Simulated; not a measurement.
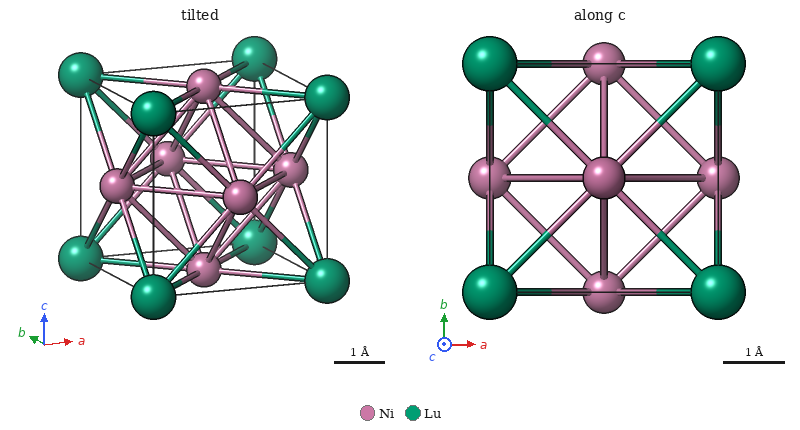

Ball-and-stick drawing of the structure, looking slightly off an axis and along the c axis. The conventional unit cell is outlined; an atom on or near a face, edge or corner is repeated at each equivalent position. Cell: a = 3.77 Å, b = 3.77 Å, c = 3.77 Å, α = 90.00°, β = 90.00°, γ = 90.00°.

Note that this is a generated cell, made by putting these elements into a known structure type (the compound may or may not exist in this form), and that it hasn't been relaxed. The program was used for an electronic-structure calculation on it.

**Summary of the structure:**

The solid is LuNi3. It belongs to space group Pm-3m (No. 221) and has a primitive cubic lattice. This arrangement goes by the name Cu₃Au (L1₂) type. The cell comprises 1 formula unit: 1 Lu, 3 Ni. Ni is linked to eight Ni and four Lu in a cuboctahedral arrangement (about 2.7 Å to Ni, 2.7 Å to Lu). The coordination shell of Lu holds twelve Ni in a cuboctahedral arrangement at about 2.7 Å. The bonds build a three-dimensional framework.

Computational set-up: DFT, PAW plane waves, r2SCAN, 500 eV cutoff, k-point mesh 6×6×6, Fermi-Dirac smearing of 0.044 eV, collinear spins.

**Which atoms carry magnetic moments in this run, and how do they order?**

The state reached is ferromagnetic. Sizes: Ni 0.3 μB; net moment 0.6 μB in the run's cell of 4 atoms.

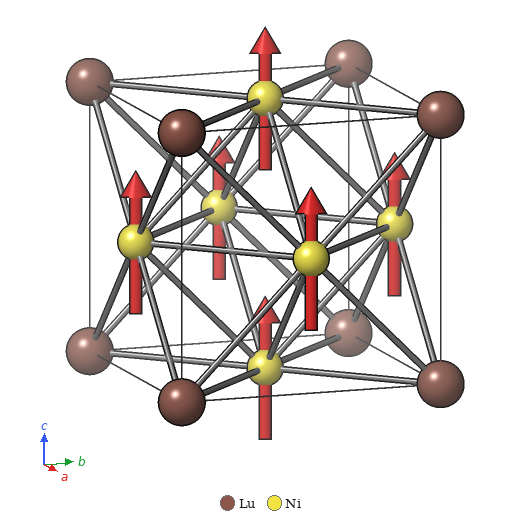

Site moments above 0.25 μB as arrows, small induced ones on non-metal atoms left out (red along the largest or up, blue against, purple across). The run's cell of 4 atoms is drawn.

**What is the electronic character?**

A metal: bands cross the Fermi level.

**What net charge does each kind of atom have (Bader)?**

Lu +1.45 e; Ni -0.48 e.

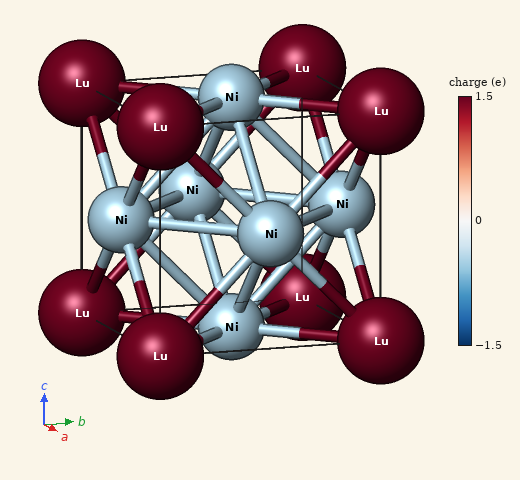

The atoms coloured by those charges. The run's cell of 4 atoms is drawn.

**Is this an equilibrium geometry for the method given?**

Yes. All forces vanish to within 0.01 eV/Å. The pressure is -0.2 GPa, so the cell would contract.

Run time: the run behind this (4 atoms in its input) needed 1.9 min of wall time on one thread (processor not recorded). The program was a development build.
